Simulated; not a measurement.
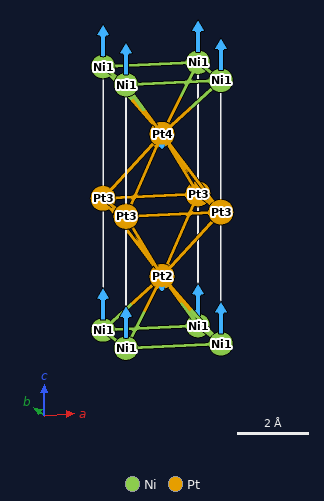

Phonons of solid NiPt₃ (a generated structure), space group P4/mmm (No. 123), at the zone centre. The optical levels lie at 77 (×2), 87 (×2), 128, 152, 175 (×2), 232 cm⁻¹. One mode is drawn. Displacements are drawn as blue arrows; their common scale and sign are arbitrary. The picture is a ball-and-stick view of the cell of the calculation, seen slightly off an axis.

These are results of DFT PBE, scalar-relativistic, plane waves, PAW, not measurements. Set-up: plane-wave cutoff 420 eV; k-point mesh 16 × 16 × 6; occupations gaussian; smearing width 0.2 eV; collinear spin.

The frequencies depend somewhat on the k-mesh and the smearing.

Which of these frequencies is the drawn mode's?

The level at 232 cm⁻¹. This is the A₂u mode, the highest optical level, infrared-active by symmetry. The Pt (1b) atoms hardly move; the Ni sublattice moves against the Pt (2h) sublattice, along c; the kinetic energy is shared as Ni 84 %, Pt 16 %. In this calculation the crystal has no gap, so free carriers would screen its infrared response.

Cost: the PBE phonon run behind this needed 18 min on one thread of AMD EPYC 9R45 (Zen 5), with a peak memory of 2 GiB. Command: `dft run input.yaml --threads 1 --pin off --max-ram 2560MiB --backend cpu --events-out ev --progress --plain --runs-dir out`. The host was shared, and the program was a development build.
